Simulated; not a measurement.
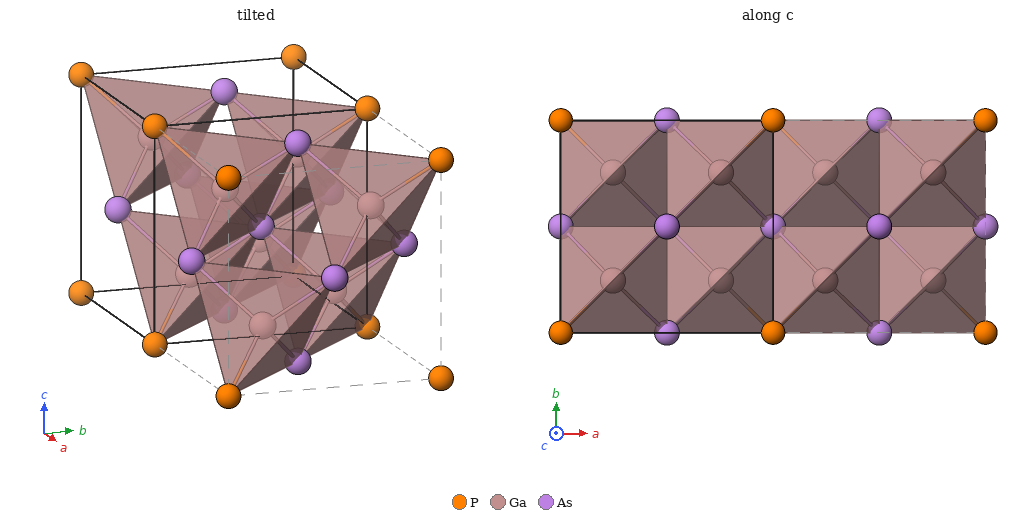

This polyhedral model is shown slightly off an axis and along the c axis. The drawing covers 2×1×1 cells, and the solid lines enclose one conventional unit cell.

Ga4As3P, space group P-43m (No. 215), a = 5.61 Å, b = 5.61 Å, c = 5.61 Å, α = 90.00°, β = 90.00°, γ = 90.00°.

Method used: difference of finished runs, DFT, PBE, plane waves, PAW. It ran with an energy cutoff of 420 eV.

Question: What is the band gap, if any?

Answer: A semiconductor at this level, with a gap of 0.78 eV.

Starting structure: a structure type filled with these elements by a generator (whether the compound takes this form wasn't checked). Earlier steps of the study, as a rule a relaxation of our own, may have changed the cell and positions, so they can lie some per cent off the listed ones. A calculation with the program used it as input.
